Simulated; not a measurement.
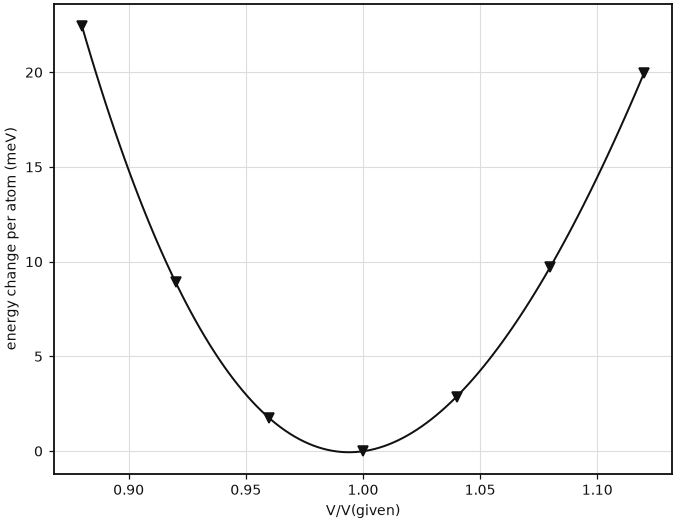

The picture above shows the energy change per atom against V/V(given) for Ca, space group Pm-3m (No. 221).

The given structure:
```yaml
crystal:
  lattice:
    - [3.36900, 0.00000, 0.00000]
    - [0.00000, 3.36900, 0.00000]
    - [0.00000, 0.00000, 3.36900]
  atoms:
    - { symbol: Ca, position: [0.00000, 0.00000, 0.00000] }
```

How it was computed, with an electronic-structure code: plane-wave DFT, scalar-relativistic PAW made under PBE with cores redone for the functional, no dispersion; the given relaxed cell is scaled uniformly, energy at zero smearing counts from the unscaled cell, pressure at the given Fermi-Dirac smearing is positive in compression. Level: LDA, no spin polarisation.

```csv
setting,value
wave cutoff,420 eV
smearing width,0.1 eV
k mesh,11×11×11
```

V(given) is 38.24 Å³/atom.

From this curve and the settings, what does the calculation give for the pressure at the same points?

The pressure falls from 1.93 GPa at V/V(given) 0.88 to −1.16 GPa at 1.12, and changes sign near 1.00.

| V/V(given) | pressure (GPa) |
| --- | --- |
| 0.88 | 1.93 |
| 0.92 | 1.18 |
| 0.96 | 0.55 |
| 1.00 | 0.02 |
| 1.04 | −0.44 |
| 1.08 | −0.82 |
| 1.12 | −1.16 |

Time and hardware: 7 timed runs behind this needed 0.72 to 1.2 s of wall time each (median 0.91 s), on 2 threads of Intel Xeon Platinum 8259CL (Skylake/Cascade Lake). The hosts were shared, and the program was a development build.
